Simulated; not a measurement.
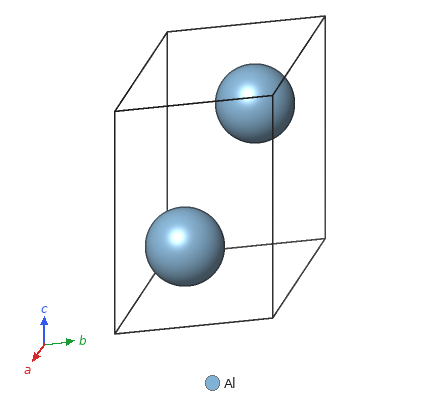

The structure, seen along [311]; the drawing may span several cells.

Given this structure, the end point of a relaxation with the program, DFT PBEsol, scalar-relativistic, plane waves, PAW; the starting structure was generated, so it need not be a known form of this composition, written in its standard cell:

```cif
data_structure
_symmetry_space_group_name_H-M 'P6_3/mmc'
_symmetry_Int_Tables_number 194
_cell_length_a 2.8508
_cell_length_b 2.8508
_cell_length_c 4.6363
_cell_angle_alpha 90.000
_cell_angle_beta 90.000
_cell_angle_gamma 120.000
_cell_volume 32.63
loop_
_atom_site_label
_atom_site_type_symbol
_atom_site_symmetry_multiplicity
_atom_site_Wyckoff_symbol
_atom_site_fract_x
_atom_site_fract_y
_atom_site_fract_z
_atom_site_occupancy
Al1 Al 2 d 0.33333 0.66667 0.75000 1
```

**What does the kinematic electron diffraction pattern along [311] look like at 80 kV (B = 0.5 Å²)?**

The spots form an oblique net whose two shortest vectors correspond to d = 2.18 Å and 1.69 Å, 87.7° apart. They are 0 -1 1 and -1 1 2. The pattern has symmetry 2. A glide plane extinguishes reflections such as 1 -2 -1, 2 -1 -5; reflections such as 0 3 -3 are allowed by the space group but vanish because the atoms sit on special positions.

Strongest reflections with d > 0.80 Å, one of each family (|F|² from tabulated Gaussian fits of the electron scattering factors, times a small damping for the curvature of the Ewald sphere):

| hkl | d (Å) | I (strongest = 100) |
| --- | --- | --- |
| 0 1 -1 | 2.179 | 100 |
| 1 0 -3 | 1.310 | 24 |
| 1 -1 -2 | 1.690 | 16 |
| 1 1 -4 | 0.899 | 10 |
| 2 -3 -3 | 0.799 | 5 |
| 0 2 -2 | 1.090 | 5 |

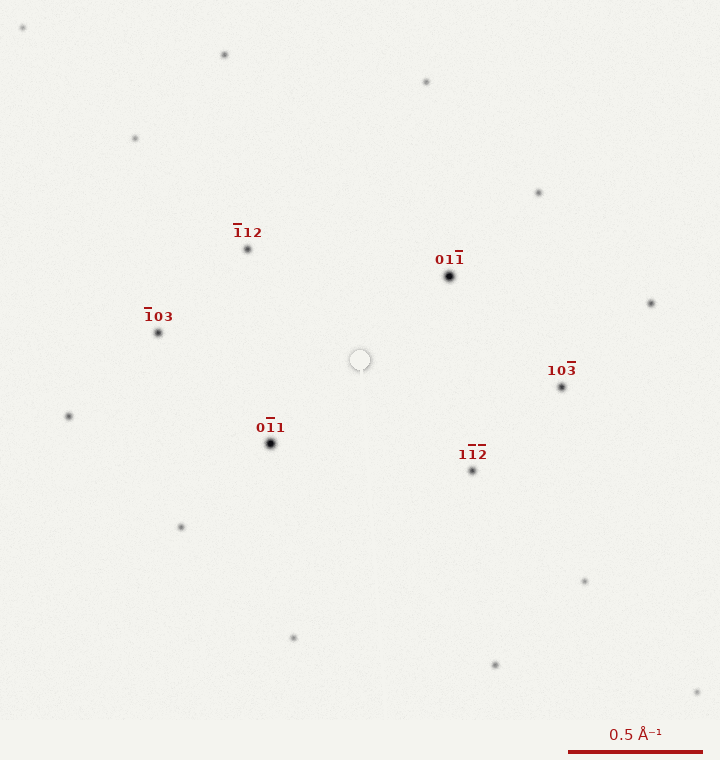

Calculated pattern, seen from the source side with [311] pointing towards the source.

Timing: a run of the PBEsol cell relaxation behind this (2 atoms in its input) took 5.8 s (wall time) on 4 threads of Arm Neoverse V1, with a peak memory of 0.36 GiB. The command was `dft run input.yaml --threads 4 --pin off --max-ram 12288MiB --backend cpu --events-out ev --progress --plain --runs-dir out`. The host was shared, so the time is rough. The program was a development build.
